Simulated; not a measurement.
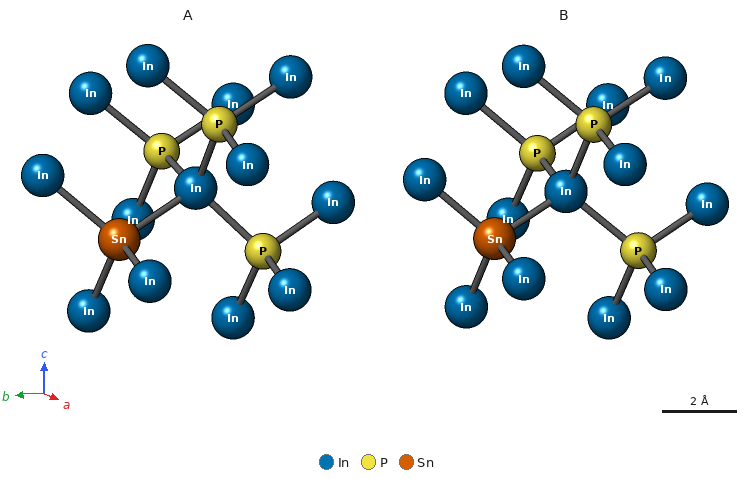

Two geometries of a defect cell of composition In32P31Sn (cell charge +1), drawn at one scale. One is the start of a relaxation, the other its converged end. Style: ball-and-stick. Shown: the atoms within 4.2 Å of the atom that moves most (axes of the cell of the calculation (origin shifted)), from a free direction.

Theory: DFT, PBEsol, PAW, plane waves. Settings: plane-wave cutoff 420 eV; k-point mesh 1 × 1 × 1; mesh shifted by (0.25, 0.25, 0.25); no spin polarisation; atoms relaxed in a fixed cell; force threshold 0.03 eV/Å; at most 80 steps.

Question: Which geometry has the lower energy?

Answer: Structure A is the relaxed one. The energy falls by 1.081 eV per cell of the calculation in 3 geometry steps. The largest force component goes from 1.3 to 0.019 eV/Å. The largest move is that of an In atom, 0.22 Å along [3 −2 2]. Largest moves by element: In 0.22 Å, P 0.11 Å, Sn 0.04 Å. The cell doesn't change. Among the contacts that change: In–Sn 2.549 → 2.775 Å, In–Sn 2.531 → 2.746 Å, In–Sn 2.585 → 2.770 Å, In–Sn 2.538 → 2.692 Å. Bond angles that change, for instance: P–In–Sn 109.4° → 103.4°, P–In–P 109.2° → 114.7°, In–P–In 109.7° → 104.2°. Cost: 9 s on 1 × NVIDIA GB300 Max-Q with 8 threads of Arm Neoverse-V2, peak memory 2.1 GiB.

Limits of the set-up: the cell is charged, on a uniform background, and energies carry no finite-size correction.
